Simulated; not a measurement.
Input

```
crystal:
  lattice:
    - [4.2955415433, 0.0, 0.0]
    - [-2.1477707716, 3.7200480996, 0.0]
    - [0.0, 0.0, 5.285091187]
  atoms:
    - { symbol: Mg, position: [0.3333333333, 0.6666666667, 0.25] }
    - { symbol: Mg, position: [0.6666666667, 0.3333333333, 0.75] }
    - { symbol: S, position: [0.6666666667, 0.3333333333, 0.25] }
    - { symbol: S, position: [0.3333333333, 0.6666666667, 0.75] }
kpoints:
  mp_grid: { grid: [6, 6, 4] }
  band_path:
    path:
      - [0.0, 0.0, 0.0]
      - [0.5, 0.0, 0.0]
      - [0.3333333333, 0.3333333333, 0.0]
      - [0.0, 0.0, 0.5]
      - [0.5, 0.0, 0.5]
      - [0.3333333333, 0.3333333333, 0.5]
    npoints: 1
hamiltonian:
  xc: pbe0
scf:
  occupations: { method: fixed }
  n_extra_bands: 5
output:
  forces: true
  stress: true
  eigenvalues: true
  write_density: true
  write_potential: true
  elf: true
  volumetric_format: npy
```

Run with:

```sh
dft run input.yaml --threads 2 --pin off --max-ram 2211MiB --backend cpu --events-out ev --progress --plain --runs-dir out
```

Below, planes, directions and counts refer to the conventional cell (a = 4.30 Å, b = 4.30 Å, c = 5.29 Å, α = 90.00°, β = 90.00°, γ = 120.00°).

Space group P6₃/mmc; started from the h-MgO (five-fold) prototype, which need not be the ambient phase.

The calculation used an electronic-structure code, DFT, PBE0, plane waves, PAW.

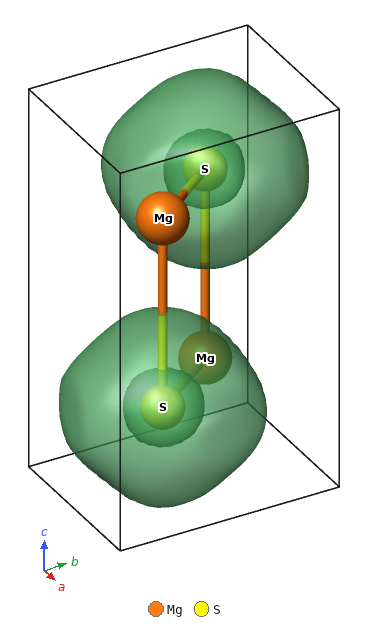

MgS. Isosurface of the electron localisation function at 0.7 (green), seen slightly off an axis. Only the valence region is drawn (cores and ρ < 0.01 e/Å³ removed). Sticks mark near contacts.

Core electrons are frozen (PAW), and the valence fields are smoothed inside the atomic spheres.

Where are the electrons localised?

The surface consists of two regions wrapped around S (the valence shell of each), counted in one cell of 4 atoms. Any copies at cell faces, edges or corners count once.

Values along some short contacts:
Mg–S (2.48 Å): the ELF peaks at about 0.90 in the valence shell of S, 0.9 Å from its nucleus, and falls to about 0.05 next to Mg: a largely ionic contact. Mg–S (2.64 Å): the ELF peaks at about 0.90 in the valence shell of S, 0.9 Å from its nucleus, and falls to about 0 next to Mg (a closed-shell, largely ionic contact).

Time and hardware: the PBE0 single point behind this (4 atoms in its input) needed 4.4 min of wall time on 2 threads of Intel Xeon at 2.5 GHz (Skylake/Cascade Lake), with a peak memory of 1.6 GiB. The host was shared, so the time is rough. The program was a development build.
